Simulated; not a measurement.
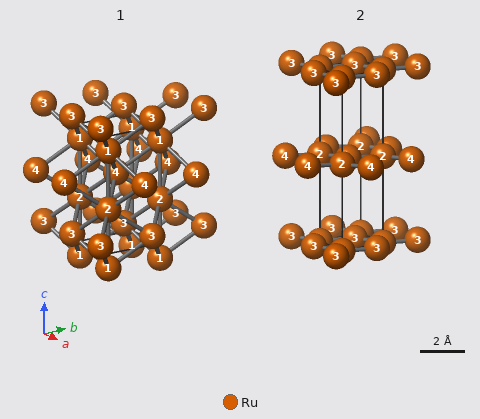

Two geometries of a crystal of Ru (built on the C_186 type) (coarse preliminary run), drawn at one scale. One is the start of a relaxation, the other its converged end. A ball-and-stick model of the cell of the calculation, seen slightly off an axis.

These are results of an electronic-structure code, DFT PBE, scalar-relativistic, plane waves, PAW, not measurements. (plane-wave cutoff 420 eV; k-point mesh 6 × 6 × 2; occupations gaussian; smearing width 0.1 eV; no spin polarisation; cell and atoms relaxed; force threshold 0.04 eV/Å; at most 70 steps)

Question: Which one is relaxed?

Answer: Structure 1 is the relaxed one. Case: C type (P6_3mc, No. 186). After 18 accepted moves (20 points after the start) the energy has fallen by 16046 meV per atom. The largest force component goes from 4.2 to 0.0023 eV/Å. Pressure: 469.23 GPa at the start and −0.05 GPa at the end. The SCF was repeated twice at an unchanged geometry on a basis and grid sized afresh for the cell, which shifted the energy by 71.5 meV per atom at most. The largest moves relative to the cell, 0.67 Å, are those of Ru1, Ru2, Ru3 and Ru4. Ru3 goes along +c. The drawn cell changes as follows: a = b 2.917 → 3.705 Å (+27.0 %), c 8.018 → 5.439 Å (−32.2 %); the volume changes by +9.5 %. Near-neighbour distances that change, for instance: Ru1–Ru4 4.311 → 2.532 Å, Ru1–Ru2 4.009 → 2.720 Å, Ru1–Ru3 1.684 → 2.538 Å, Ru1–Ru1 2.917 → 3.705 Å. New near contacts form: Ru1–Ru2 (4.01 → 2.72 Å), Ru1–Ru4 (4.31 → 2.53 Å), Ru2–Ru3 (4.31 → 2.53 Å). Among the angles between lasting bonds that change: Ru3–Ru1–Ru3 119.9° → 93.8°. The space group, which depends on the tolerance, stays P6_3mc (No. 186).

Limits of the set-up: the k-point mesh may be coarse for a cell with partly filled bands.

Cost: the PBE cell relaxation behind this (4 atoms in its input) took 61 s (wall time) on one thread (processor not recorded). The program was a development build.
